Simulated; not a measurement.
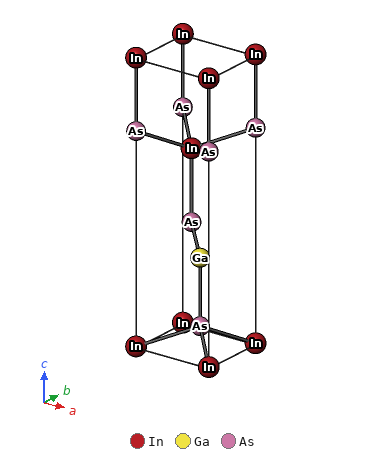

The crystal in a ball-and-stick representation, seen slightly off an axis. Lines trace the edges of the simulation cell.

```
CELL_PARAMETERS angstrom
4.27281 0.00000 0.00000
-2.13641 3.70036 0.00000
0.00000 0.00000 10.49223
ATOMIC_POSITIONS crystal
In 0.00000 0.00000 0.00533
In 0.33333 0.66667 0.66029
Ga 0.66667 0.33333 0.33273
As 0.00000 0.00000 0.75117
As 0.33333 0.66667 0.40486
As 0.66667 0.33333 0.09563
```

Computational set-up: DFT PBE, scalar-relativistic, plane waves, PAW, a kinetic-energy cutoff of 420 eV, the zone sampled with 12×12×4 points, Gaussian smearing of 0.1 eV, no spin polarisation.

Question: Predict the Bader charges.

Answer: In +0.73 e; Ga +0.66 e; As -0.74 to -0.66 e.

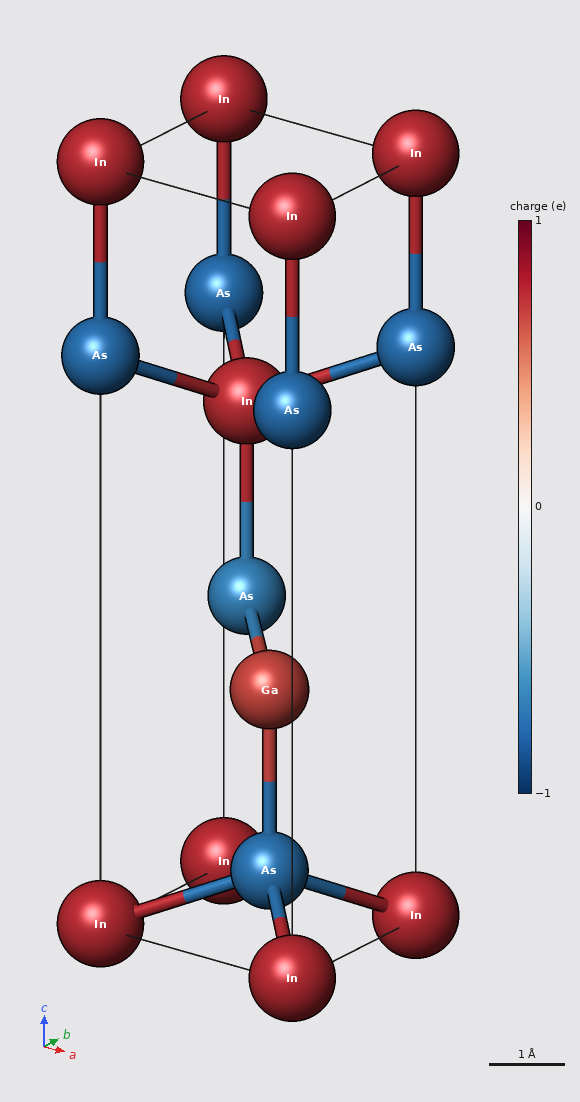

The atoms coloured by those charges.

Starting structure: a structure type filled with these elements by a generator (whether the compound takes this form wasn't checked). Earlier steps of the study may have refined or changed the cell and positions. It went into a calculation with the program.

The PBE single point behind this (6 atoms in its input) took 7.1 min of wall time on one thread of AMD EPYC (Zen 3), with a peak memory of 1 GiB. Command: `dft run input.yaml --threads 1 --pin off --max-ram 2560MiB --backend cpu --events-out ev --progress --plain --runs-dir out`. The host was shared, and the program was a development build.
